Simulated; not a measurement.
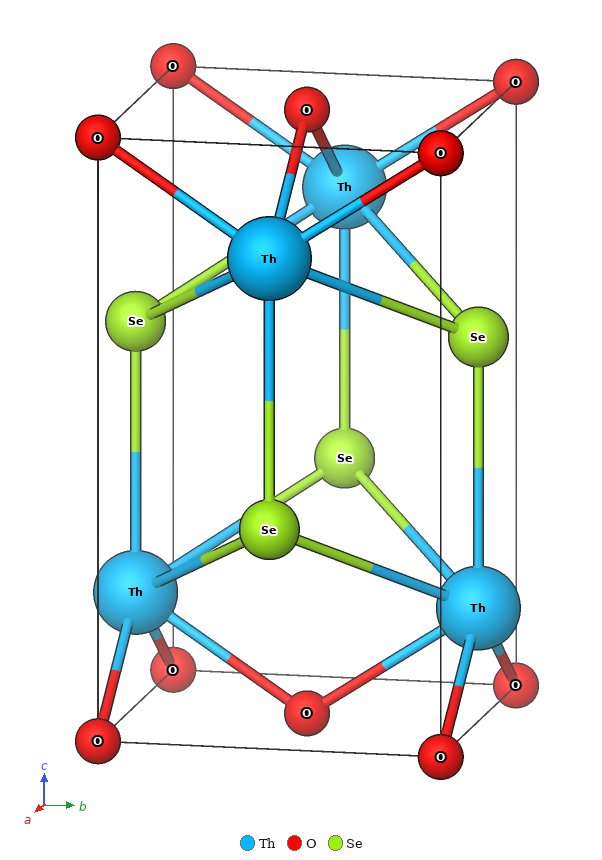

The crystal in a ball-and-stick representation, seen slightly off an axis. The frame is the conventional unit cell; atoms at its boundary are shown with their periodic copies. Cell: a = 4.04 Å, b = 4.04 Å, c = 7.10 Å, α = 90.00°, β = 90.00°, γ = 90.00°.

Source of the structure: a structure type known for this compound. Earlier steps of the study may have refined or changed the cell and positions. The program was used for an electronic-structure calculation on it.

### Give a description of the structure.

It has the composition ThSeO. Space group: P4/nmm (No. 129). Lattice: primitive tetragonal. Its structure type: PbFCl type. It has 6 atoms to the cell (2 Th, 2 Se, 2 O).

Theory: DFT PBE, scalar-relativistic, plane waves, PAW. Numerical settings: E_cut = 420 eV, k-point mesh 8×8×4, Gaussian smearing of 0.05 eV, no spin polarisation.

### Is it conducting or gapped at this level?

A semiconductor at this level, with a gap of 0.79 eV, direct.

### What does a Bader analysis give?

Th +2.43 e; Se -1.10 e; O -1.32 e.

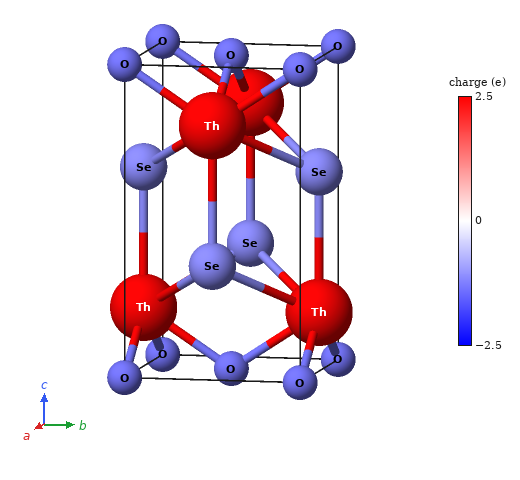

The atoms coloured by those charges. The run's cell of 6 atoms is drawn.

### Has the structure come to rest?

Yes. All forces vanish to within 0.01 eV/Å. The pressure is 0.0 GPa, close to zero.

A run of the PBE single point behind this (6 atoms in its input) took 23 s of wall time on 4 threads of Arm Neoverse V2, with a peak memory of 0.78 GiB. Launch command: `dft run input.yaml --threads 4 --pin off --max-ram 6144MiB --backend cpu --events-out ev --progress --plain --runs-dir out`. The host was shared with other jobs. The program was a development build.
